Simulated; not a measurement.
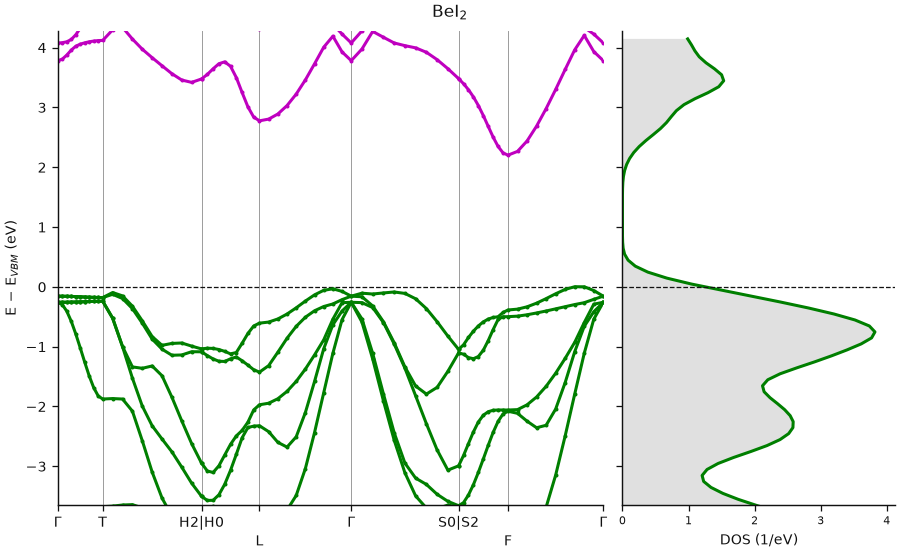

Band structure and density of states. Energies are counted from the top of the valence band. The DOS curve is built from the levels of the k mesh with Gaussians 0.55 eV wide, which also blur the band edges; ripples of that width can come from the mesh.

Q: What lattice type does the k path imply?

A: A rhombohedral lattice: the path Γ–T–H2|H0–L–Γ–S0|S2–F–Γ runs through the special points of its Brillouin zone.

System: BeI$_{2}$, space group R-3m (No. 166), 3 atoms in the primitive cell, relaxed with r2SCAN+rVV10; a = 3.834 Å, c = 20.027 Å (hexagonal axes).

Method: PBE, built-in PAW set, no spin polarisation, no spin-orbit coupling, 8×8×8 k mesh, 420 eV cutoff.

Q: Is there a gap? Give its size, its kind and where the band edges lie.

A: The bands leave a gap. The gap along this path is 2.20 eV and indirect, from the valence-band top between F and Γ to the conduction-band bottom at F; the smallest direct gap is 2.59 eV, at F. Points of the k mesh off the path narrow it to 2.14 eV.

Q: What are the direct gaps at F, L and Γ?

A: The direct gaps are 2.59 eV at F, 3.38 eV at L and 3.94 eV at Γ.

Q: Where is the tallest peak of the filled states in the window?

A: Within the window shown, the tallest peak of the filled states lies 0.8 eV under the valence-band top, at about 3.8 states per eV and cell.

Spin-orbit coupling is left out, which matters for I. LDA, GGA and most meta-GGA functionals understate gaps. The cell was built by a generator and needn't be a form met in nature. In reduced coordinates of the cell that was run, L is (0.5, 0, 0) and F is (0.5, 0.5, 0).

Cost: the PBE band structure behind this (3 atoms in its input) needed 6.9 s of wall time on 2 threads of Arm Neoverse V1. The command was `dft run input.yaml --threads 2 --pin off --max-ram 2211MiB --backend cpu --events-out ev --progress --plain --runs-dir out`. The host was shared with other jobs. The program was a development build.
